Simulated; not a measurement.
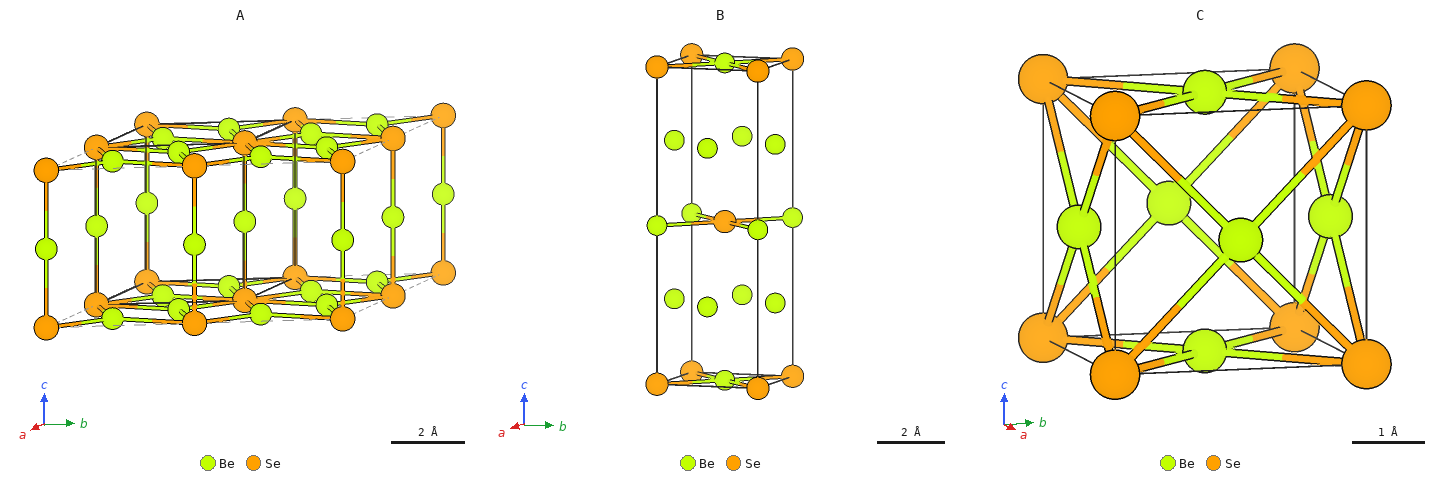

Three structures of Be3Se, each relaxed to rest (conventional cells in solid outline, small ones repeated, each panel with its own scale). Method: DFT PBE, scalar-relativistic, plane waves, PAW, without spin polarisation.

Name the structure in each panel.

Answer. A: 4 atoms a cell on a primitive hexagonal lattice, P6/mmm; B: 8 atoms a cell on a body-centred tetragonal lattice, I4/mmm; C: Cu₃Au (L1₂) type, Pm-3m.

Rank them by energy, lowest first.

Answer. B, then C (+107 meV/atom) and A (+627 meV/atom), energies at zero smearing.

Collect the results in a table.

Answer.
| panel | structure | E − E(lowest) (meV/atom) | volume (Å³/atom) | gap (eV) |
| --- | --- | --- | --- | --- |
| B | I4/mmm | 0 | 12.6 | metal |
| C | Pm-3m | 107 | 12.0 | metal |
| A | P6/mmm | 627 | 16.6 | metal |

Some of these may be structure types tried for this composition rather than known phases, and the most stable form need not be among them. Gaps are taken on the k-mesh, the band path or extra points of each run.

Time and hardware: 3 timed runs behind this (PBE cell relaxation; inputs of 4 atoms) took 11 s to 5.4 min of wall time each, on one thread of Arm Neoverse V2. Launch command: `dft run input.yaml --threads 1 --pin off --max-ram 2560MiB --backend cpu --events-out ev --progress --plain --runs-dir out`. The hosts were shared, and the program was a development build.
